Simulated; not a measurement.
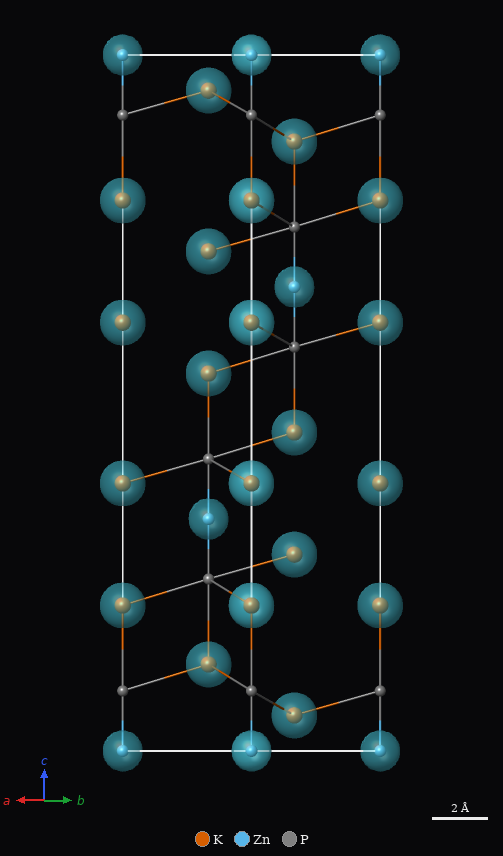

Figure 1: K4ZnP2. Isosurface of the valence electron density at 1 e/Å³ (cyan), seen along [110]. Sticks mark near contacts.

Space group R-3m; a structure from a database of computed crystals, not necessarily the ambient phase; a generated structure, not necessarily the stable one; changed on purpose from its base cell (volume × 0.88, shape and atoms relaxed); computed pressure about 3 GPa in this cell.

Theory: DFT PBE, scalar-relativistic, plane waves, PAW.

In a PAW calculation such maps are meaningful between the atoms, not at the nuclei.

```
CELL_PARAMETERS angstrom
5.41738 0.00000 0.00000
-2.70869 4.69159 0.00000
0.00000 0.00000 25.36178
ATOMIC_POSITIONS crystal
K 0.00000 0.00000 0.20900
K 0.66667 0.33333 0.54233
K 0.33333 0.66667 0.87566
K 0.66667 0.33333 0.12434
K 0.33333 0.66667 0.45767
K 0.00000 0.00000 0.79100
K 0.33333 0.66667 0.05113
K 0.00000 0.00000 0.38447
K 0.66667 0.33333 0.71780
K 0.33333 0.66667 0.28220
K 0.00000 0.00000 0.61553
K 0.66667 0.33333 0.94887
Zn 0.00000 0.00000 0.00000
Zn 0.66667 0.33333 0.33333
Zn 0.33333 0.66667 0.66667
P 0.00000 0.00000 0.08630
P 0.66667 0.33333 0.41963
P 0.33333 0.66667 0.75296
P 0.66667 0.33333 0.24704
P 0.33333 0.66667 0.58037
P 0.00000 0.00000 0.91370
```

### Which contacts does the surface bridge?

At this value the density breaks into separate islands; it holds about 50 % of the electrons treated as valence (semicore included). It bridges none of the near contacts. It is pinched off along the shortest Zn–P (2.19 Å), K–P (3.11 Å) and K–P (3.25 Å) contacts. On the grid the lowest density along these lines, outside the cores, is 0.63 e/Å³ (Zn–P, 2.19 Å), 0.11 e/Å³ (K–P, 3.11 Å) and 0.1 e/Å³ (K–P, 3.25 Å).

### Does the calculation give a band gap?

It is gapped, with a Kohn–Sham gap of 1.3 eV on the k-point mesh (the band edges may lie off the mesh, which would make the gap smaller).

Cost: the PBE fixed-volume relaxation behind this (7 atoms in its input) took 56 s (wall time) on one thread of Arm Neoverse V2, with a peak memory of 0.57 GiB. Launch command: `dft run input.yaml --threads 1 --pin off --max-ram 2560MiB --backend cpu --events-out ev --progress --plain --runs-dir out`. The host was shared with other jobs. The program was a development build.
